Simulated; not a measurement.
## Geometry relaxation, with input and output: Al2O3 (part 2 of 2)

Continued. System: Al2O3 (I4/mmm, 10 atoms in the cell). Method: DFT, r2SCAN+rVV10, plane waves, PAW, no spin polarisation; cutoff 500 eV, 8×8×8 k-mesh, Fermi–Dirac smearing of 0.03 eV. The structure was built on a prototype by a generator. The geometry comes from this level: PBEsol.

Geometry of the input (Å; fractional positions):
```
-2.3608  2.3608  6.4544
2.3608  -2.3608  6.4544
2.3608  2.3608  -6.4544
Al 0.4112  0.4112  0.0000
Al 0.7500  0.2500  0.5000
Al 0.5888  0.5888  0.0000
Al 0.2500  0.7500  0.5000
O  0.3551  0.0000  0.3551
O  0.2762  0.2762  0.0000
O  0.0000  0.3551  0.3551
O  0.6449  0.0000  0.6449
O  0.7238  0.7238  0.0000
O  0.0000  0.6449  0.6449
```

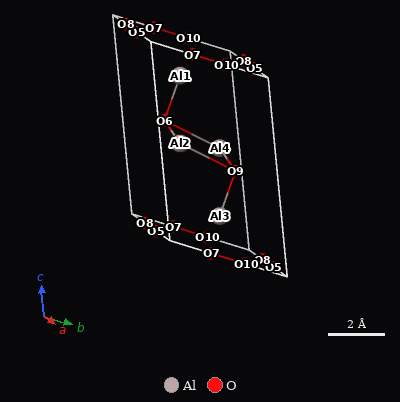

Figure 1. The geometry at step 2 of the log (ball-and-stick view of the reduced cell, seen slightly off an axis; atoms are numbered from 1 in the order of the input).

### Output, continued
```
relax step   4: F+E_penalty+E_count = -5554.83213830 eV  Δ(F+E_penalty+E_count) = -5.112e-4 eV  max|allowed force component| = 1.842e-2 eV/Å  Δτ_max = 0.0024 Å  P = -0.016 GPa  Ω = 147.776 Å³  energy of the carried Pulay correction = -1.247e-3 eV  (4 SCF iters, dr2 threshold 1.00e-6 eV, accepted)
Crystal: 10 atoms, lattice volume = 147.792 Å³
rVV10 density: all electrons in the spheres
iter 1 solved again at ethr=1.99e-8 eV; its pass at ethr=3.10e-3 eV (dr2=9.54e-6 eV) is discarded
SCF iter   1: F=—  HF=-5554.832110 eV  |F-HF|=—  |Δ(HF+E_count)|=         —  Δρ=1.29e-4  dr2=8.98e-6  dr2_τ=1.85e-4  ethr=1.99e-8  ⟨swp⟩=2.0  Hψ=8348  notcnv=0
preconditioner: auto → LDOS  [metal: Δε(μ)=0.010 eV  Ē_g=9.086 eV  σ=0.030 eV  W_gap=0.08  n_scr=32 (ndim 8)  ℏωp=19.3 eV  f_vac=0.017  D(μ)=5.31/eV (n_scr^D=32)  β→1.0]
SCF iter   2: F=—  HF=-5554.832140 eV  |F-HF|=—  |Δ(HF+E_count)|=   3.01e-5  Δρ=2.54e-5  dr2=5.62e-7  dr2_τ=1.27e-7  ethr=1.87e-8  ⟨swp⟩=2.0  Hψ=3300  notcnv=0
SCF iter   3: F=—  HF=-5554.832140 eV  |F-HF|=—  |Δ(HF+E_count)|=   1.56e-8  Δρ=5.69e-6  dr2=4.90e-8  dr2_τ=8.76e-9  ethr=1.17e-9  ⟨swp⟩=2.0  Hψ=3283  notcnv=0
SCF iter   4: F=-5554.832140 eV  HF=-5554.832140 eV  |F-HF|=1.78e-9  |Δ(HF+E_count)|=   4.53e-9  Δρ=1.29e-6  dr2=3.78e-9  dr2_τ=1.90e-10  ethr=4.42e-11  ⟨swp⟩=4.0  Hψ=6146  notcnv=0
SCF 5 converged in 4 iterations: F = -5554.832140 eV  dr2 = 3.78e-9
relax step   5: F+E_penalty+E_count = -5554.83214014 eV  Δ(F+E_penalty+E_count) = -1.837e-6 eV  max|allowed force component| = 1.046e-2 eV/Å  Δτ_max = 0.0014 Å  P = -0.031 GPa  Ω = 147.792 Å³  energy of the carried Pulay correction = -1.252e-3 eV  (4 SCF iters, dr2 threshold 2.12e-8 eV, accepted)
Crystal: 10 atoms, lattice volume = 147.767 Å³
rVV10 density: all electrons in the spheres
iter 1 solved again at ethr=1.14e-8 eV; its pass at ethr=3.10e-3 eV (dr2=5.47e-6 eV) is discarded
SCF iter   1: F=—  HF=-5554.832153 eV  |F-HF|=—  |Δ(HF+E_count)|=         —  Δρ=4.58e-5  dr2=4.99e-6  dr2_τ=1.81e-5  ethr=1.14e-8  ⟨swp⟩=2.0  Hψ=7777  notcnv=0
preconditioner: auto → LDOS  [metal: Δε(μ)=0.011 eV  Ē_g=9.088 eV  σ=0.030 eV  W_gap=0.09  n_scr=32 (ndim 8)  ℏωp=19.3 eV  f_vac=0.017  D(μ)=5.31/eV (n_scr^D=32)  β→1.0]
SCF iter   2: F=—  HF=-5554.832156 eV  |F-HF|=—  |Δ(HF+E_count)|=   2.85e-6  Δρ=1.69e-5  dr2=3.16e-7  dr2_τ=5.63e-8  ethr=1.04e-8  ⟨swp⟩=2.0  Hψ=3083  notcnv=0
SCF iter   3: F=—  HF=-5554.832156 eV  |F-HF|=—  |Δ(HF+E_count)|=   1.96e-8  Δρ=6.47e-6  dr2=4.56e-8  dr2_τ=6.95e-9  ethr=6.58e-10  ⟨swp⟩=2.0  Hψ=3182  notcnv=0
SCF iter   4: F=-5554.832156 eV  HF=-5554.832156 eV  |F-HF|=1.34e-10  |Δ(HF+E_count)|=   1.61e-8  Δρ=8.33e-7  dr2=7.18e-10  dr2_τ=1.23e-10  ethr=1.42e-11  ⟨swp⟩=4.9  Hψ=6855  notcnv=0
SCF 6 converged in 4 iterations: F = -5554.832156 eV  dr2 = 7.18e-10
relax step   6: F+E_penalty+E_count = -5554.83215565 eV  Δ(F+E_penalty+E_count) = -1.551e-5 eV  max|allowed force component| = 2.309e-3 eV/Å  Δτ_max = 0.0004 Å  P = -0.004 GPa  Ω = 147.767 Å³  energy of the carried Pulay correction = -1.244e-3 eV  (4 SCF iters, dr2 threshold 6.84e-9 eV, accepted)
rVV10 density: all electrons in the spheres
Initial wavefunctions: pseudopotential atomic-orbital guess (no wavefunctions were taken with the density)
iter 1 solved again at ethr=2.16e-7 eV; its pass at ethr=3.10e-3 eV (dr2=1.04e-4 eV) is discarded
SCF iter   1: F=—  HF=-5554.833229 eV  |F-HF|=—  |Δ(HF+E_count)|=         —  Δρ=6.55e-5  dr2=5.08e-7  dr2_τ=2.06e-6  ethr=2.16e-7  ⟨swp⟩=3.0  Hψ=15295  notcnv=0
preconditioner: auto → LDOS  [metal: Δε(μ)=0.010 eV  Ē_g=9.088 eV  σ=0.030 eV  W_gap=0.09  n_scr=32 (ndim 8)  ℏωp=19.3 eV  f_vac=0.017  D(μ)=5.31/eV (n_scr^D=32)  β→1.0]
SCF iter   2: F=—  HF=-5554.833325 eV  |F-HF|=—  |Δ(HF+E_count)|=   9.62e-5  Δρ=5.67e-6  dr2=2.61e-8  dr2_τ=3.25e-9  ethr=1.06e-9  ⟨swp⟩=2.0  Hψ=3421  notcnv=0
SCF iter   3: F=—  HF=-5554.833325 eV  |F-HF|=—  |Δ(HF+E_count)|=   3.97e-9  Δρ=1.88e-6  dr2=3.07e-9  dr2_τ=1.11e-9  ethr=5.44e-11  ⟨swp⟩=2.0  Hψ=3287  notcnv=0
SCF iter   4: F=-5554.833325 eV  HF=-5554.833325 eV  |F-HF|=1.00e-11  |Δ(HF+E_count)|=  4.91e-10  Δρ=2.81e-7  dr2=6.00e-11  dr2_τ=1.40e-11  ethr=1.00e-12  ⟨swp⟩=3.6  Hψ=8483  notcnv=0
SCF 7 converged in 4 iterations: F = -5554.833325 eV  dr2 = 6.00e-11
relax step   7: F+E_penalty+E_count = -5554.83332511 eV  Δ(F+E_penalty+E_count) = -1.169e-3 eV  max|allowed force component| = 2.032e-3 eV/Å  Δτ_max = 0.0000 Å  P = -0.012 GPa  Ω = 147.767 Å³  stress off target by 1.54e-2 GPa  SCF on the basis re-selected at this cell (its energy is not comparable with the rows above)  (4 SCF iters)
basis re-selected at this cell: Δ(F+E_penalty+E_count) = -1.169e-3 eV, ΔP = -0.007 GPa vs the last step (what re-selecting the basis moved, of the pressure what is left beyond the Pulay correction that the steps carried, after the strain that the cell walked since its last selection, with what the two solves' SCF thresholds leave and, on support functions, any second-order correction that the steps lacked; it is no measure of the basis error at this ecutwfc). This SCF's stress stands 1.54e-2 GPa from its target on what of the cell is left free (relax.cell.stress_tol is 5.00e-2 GPa) and its largest allowed force component is 2.03e-3 eV/Å (relax.f_tol is 1.00e-2 eV/Å): within both
SCF converged after 4 iterations
Free energy (F): -5554.833325 eV
Harris-Foulkes:  -5554.833325 eV  (|F-HF|=1.00e-11)
Internal energy: -5554.818215 eV  (E = F + TS)
E sigma→0 (E₀):  -5554.825770 eV
Entropy (-TS):   -0.015110 eV (-1.511 meV/atom)
Fermi energy:    4.706533 eV
--- Per-component energies (eV) ---
  E_band       = -180.576426
  E_kinetic    = 1124.110959
  E_local      = -3015.388292  (includes V_loc(G=0)·N_el)
  E_nonlocal   = 328.255300
  E_hartree    = 1152.984761
  E_xc         = -572.056962
  E_vxc        = -745.076114  (∫ρ·V_xc dr)
  E_paw        = -2845.080609  (= ΣΔE_a)
  E_vpaw       = -226.249590  (= ΣTr[D̂ρ^β])
  E_aug_tail   = 0.004268  (compensation charges beyond the density's cutoff)
  E_vtau       = 47.797511  (kinetic-family band-sum trace: ∫τ·v_τ [+ j·A + Jᵃ·Aᵃ] dr)
  E_ewald      = -1727.215562
  E_core_change = -0.432078  (= ΣΔE_core)
  E_smearing   = -0.015110  (= −TS)
  E_closure    = 0.000000  (closes the sum)
  Σ components = -5554.833325   (vs F -5554.833325, Δ=0.00e0)
--- Forces (eV/Å), atoms counted from 1 ---
  atom   1  Al     0.00000000    -0.00000000     0.00018493
  atom   2  Al     0.00000000     0.00000000     0.00000000
  atom   3  Al    -0.00000000    -0.00000000    -0.00018493
  atom   4  Al     0.00000000     0.00000000     0.00000000
  atom   5  O      0.00000000     0.00203162     0.00000000
  atom   6  O      0.00000000    -0.00000000     0.00082288
  atom   7  O      0.00203162     0.00000000     0.00000000
  atom   8  O      0.00000000    -0.00203162    -0.00000000
  atom   9  O      0.00000000     0.00000000    -0.00082288
  atom  10  O     -0.00203162     0.00000000     0.00000000
  max |Σ_I F_I| component: 1.21e-17 eV/Å
--- Stress (GPa, compression-positive) ---
       -0.009904      -0.000000       0.000000
       -0.000000      -0.009904       0.000000
        0.000000       0.000000      -0.015356
  P = ⅓ Tr σ = -0.0117 GPa (-0.117 kbar)
--- Relaxed structure (6 steps of the walk, 6 accepted, 1 SCFs on fresh bases) ---
  F+E_penalty+E_count = -5554.83332511 eV   max|allowed force component| = 2.032e-3 eV/Å   (the final SCF, on the basis selected at the relaxed cell)
  cell:  # Å, volume = 147.7667 Å³
    - [-2.3831450768984697, 2.3831450768984697, 6.5045251040722505]
    - [2.3831450768984697, -2.3831450768984697, 6.5045251040722505]
    - [2.3831450768984697, 2.3831450768984697, -6.5045251040722505]
  atoms:
    - { symbol: Al, position: [0.4128512398936468, 0.4128512398936468, 1.148151035995953e-21] }
    - { symbol: Al, position: [0.75, 0.25, 0.5] }
    - { symbol: Al, position: [0.5871487601063532, 0.5871487601063532, 1.148151035995968e-21] }
    - { symbol: Al, position: [0.25, 0.75, 0.5] }
    - { symbol: O, position: [0.35579689392961783, -1.1422565646167177e-19, 0.35579689392961783] }
    - { symbol: O, position: [0.28040601538360166, 0.28040601538360166, 1.148151035995202e-21] }
    - { symbol: O, position: [-1.1307750542567676e-19, 0.35579689392961783, 0.35579689392961783] }
    - { symbol: O, position: [0.6442031060703821, -1.1422565646167177e-19, 0.6442031060703821] }
    - { symbol: O, position: [0.7195939846163983, 0.7195939846163983, 1.1481510359951013e-21] }
    - { symbol: O, position: [-1.130775054256768e-19, 0.6442031060703821, 0.6442031060703821] }
```

### Trajectory as extended XYZ (Å, eV, eV/Å), 7 frames, from step=1 to step=7
```
10
Lattice="-2.3608 2.3608 6.4544 2.3608 -2.3608 6.4544 2.3608 2.3608 -6.4544" Properties=species:S:1:pos:R:3:forces:R:3 step=1 energy=-5554.80565 pressure_GPa=0.54
Al    0.0000    0.0000    5.3086    0.0000   0.0000   0.1097
Al    0.0000    2.3608    3.2272    0.0000   0.0000   0.0000
Al    0.0000    0.0000    7.6002    0.0000   0.0000  -0.1097
Al    2.3608    0.0000    3.2272    0.0000   0.0000   0.0000
O     0.0000    1.6767    0.0000    0.0000  -0.2242   0.0000
O     0.0000    0.0000    3.5654    0.0000   0.0000   0.3388
O     1.6767    0.0000    0.0000   -0.2242   0.0000   0.0000
O     0.0000    3.0448    0.0000    0.0000   0.2242   0.0000
O     0.0000    0.0000    9.3434    0.0000   0.0000  -0.3388
O     3.0448    0.0000    0.0000    0.2242   0.0000   0.0000
10
Lattice="-2.3749 2.3749 6.4851 2.3749 -2.3749 6.4851 2.3749 2.3749 -6.4851" Properties=species:S:1:pos:R:3:forces:R:3 step=2 energy=-5554.82629 pressure_GPa=0.03
Al    0.0000    0.0000    5.3522    0.0000   0.0000  -0.2648
Al    0.0000    2.3749    3.2425    0.0000   0.0000   0.0000
Al    0.0000    0.0000    7.6180    0.0000   0.0000   0.2648
Al    2.3749    0.0000    3.2425    0.0000   0.0000   0.0000
O     0.0000    1.6889    0.0000    0.0000  -0.1135   0.0000
O     0.0000    0.0000    3.6136    0.0000   0.0000   0.2922
O     1.6889    0.0000    0.0000   -0.1135   0.0000   0.0000
O     0.0000    3.0609    0.0000    0.0000   0.1135   0.0000
O     0.0000    0.0000    9.3566    0.0000   0.0000  -0.2922
O     3.0609    0.0000    0.0000    0.1135   0.0000   0.0000
10
Lattice="-2.3809 2.3809 6.5068 2.3809 -2.3809 6.5068 2.3809 2.3809 -6.5068" Properties=species:S:1:pos:R:3:forces:R:3 step=3 energy=-5554.83163 pressure_GPa=-0.03
Al    0.0000    0.0000    5.3756    0.0000   0.0000  -0.1516
Al    0.0000    2.3809    3.2534    0.0000   0.0000   0.0000
Al    0.0000    0.0000    7.6381    0.0000   0.0000   0.1516
Al    2.3809    0.0000    3.2534    0.0000   0.0000   0.0000
O     0.0000    1.6935    0.0000    0.0000  -0.0008   0.0000
O     0.0000    0.0000    3.6480    0.0000   0.0000   0.0860
O     1.6935    0.0000    0.0000   -0.0008   0.0000   0.0000
O     0.0000    3.0684    0.0000    0.0000   0.0008   0.0000
O     0.0000    0.0000    9.3657    0.0000   0.0000  -0.0860
O     3.0684    0.0000    0.0000    0.0008   0.0000   0.0000
10
Lattice="-2.3828 2.3828 6.5069 2.3828 -2.3828 6.5069 2.3828 2.3828 -6.5069" Properties=species:S:1:pos:R:3:forces:R:3 step=4 energy=-5554.83214 pressure_GPa=-0.02
Al    0.0000    0.0000    5.3733    0.0000   0.0000  -0.0025
Al    0.0000    2.3828    3.2534    0.0000   0.0000   0.0000
Al    0.0000    0.0000    7.6405    0.0000   0.0000   0.0025
Al    2.3828    0.0000    3.2534    0.0000   0.0000   0.0000
O     0.0000    1.6952    0.0000    0.0000   0.0184   0.0000
O     0.0000    0.0000    3.6502    0.0000   0.0000   0.0006
O     1.6952    0.0000    0.0000    0.0184   0.0000   0.0000
O     0.0000    3.0704    0.0000    0.0000  -0.0184   0.0000
O     0.0000    0.0000    9.3636    0.0000   0.0000  -0.0006
O     3.0704    0.0000    0.0000   -0.0184   0.0000   0.0000
10
Lattice="-2.3835 2.3835 6.5037 2.3835 -2.3835 6.5037 2.3835 2.3835 -6.5037" Properties=species:S:1:pos:R:3:forces:R:3 step=5 energy=-5554.83214 pressure_GPa=-0.03
Al    0.0000    0.0000    5.3701    0.0000   0.0000  -0.0054
Al    0.0000    2.3835    3.2519    0.0000   0.0000   0.0000
Al    0.0000    0.0000    7.6374    0.0000   0.0000   0.0054
Al    2.3835    0.0000    3.2519    0.0000   0.0000   0.0000
O     0.0000    1.6960    0.0000    0.0000   0.0105   0.0000
O     0.0000    0.0000    3.6469    0.0000   0.0000   0.0052
O     1.6960    0.0000    0.0000    0.0105   0.0000   0.0000
O     0.0000    3.0710    0.0000    0.0000  -0.0105   0.0000
O     0.0000    0.0000    9.3605    0.0000   0.0000  -0.0052
O     3.0710    0.0000    0.0000   -0.0105   0.0000   0.0000
10
Lattice="-2.3831 2.3831 6.5045 2.3831 -2.3831 6.5045 2.3831 2.3831 -6.5045" Properties=species:S:1:pos:R:3:forces:R:3 step=6 energy=-5554.83216 pressure_GPa=-0.00
Al    0.0000    0.0000    5.3708    0.0000   0.0000   0.0002
Al    0.0000    2.3831    3.2523    0.0000   0.0000   0.0000
Al    0.0000    0.0000    7.6382    0.0000   0.0000  -0.0002
Al    2.3831    0.0000    3.2523    0.0000   0.0000   0.0000
O     0.0000    1.6958    0.0000    0.0000   0.0023   0.0000
O     0.0000    0.0000    3.6478    0.0000   0.0000   0.0007
O     1.6958    0.0000    0.0000    0.0023   0.0000   0.0000
O     0.0000    3.0705    0.0000    0.0000  -0.0023   0.0000
O     0.0000    0.0000    9.3612    0.0000   0.0000  -0.0007
O     3.0705    0.0000    0.0000   -0.0023   0.0000   0.0000
10
Lattice="-2.3831 2.3831 6.5045 2.3831 -2.3831 6.5045 2.3831 2.3831 -6.5045" Properties=species:S:1:pos:R:3:forces:R:3 step=7 energy=-5554.83332 pressure_GPa=-0.01
Al    0.0000    0.0000    5.3708    0.0000   0.0000   0.0002
Al    0.0000    2.3831    3.2523    0.0000   0.0000   0.0000
Al    0.0000    0.0000    7.6382    0.0000   0.0000  -0.0002
Al    2.3831    0.0000    3.2523    0.0000   0.0000   0.0000
O     0.0000    1.6958    0.0000    0.0000   0.0020   0.0000
O     0.0000    0.0000    3.6478    0.0000   0.0000   0.0008
O     1.6958    0.0000    0.0000    0.0020   0.0000   0.0000
O     0.0000    3.0705    0.0000    0.0000  -0.0020   0.0000
O     0.0000    0.0000    9.3612    0.0000   0.0000  -0.0008
O     3.0705    0.0000    0.0000   -0.0020   0.0000   0.0000
```

### Key numbers

```csv
quantity,value
outcome,converged
space group (tolerance 0.01 Å),I4/mmm (139)
electrons treated,48
free energy,−5554.8333 eV
Fermi energy,4.707 eV
pressure,−0.01 GPa
final volume,147.77 Å³
largest force (length of the vector) at the end,0.002 eV/Å
final cell,"a = 7.326 Å, b = 7.326 Å, c = 7.326 Å, α = 142.03°, β = 142.03°, γ = 54.78°"
hardware,"4 threads of AMD EPYC (Zen 3), 189 GiB of memory available, shared host"
wall time,92 s (CPU time 5.6 min)
peak memory,1.1 GiB
```
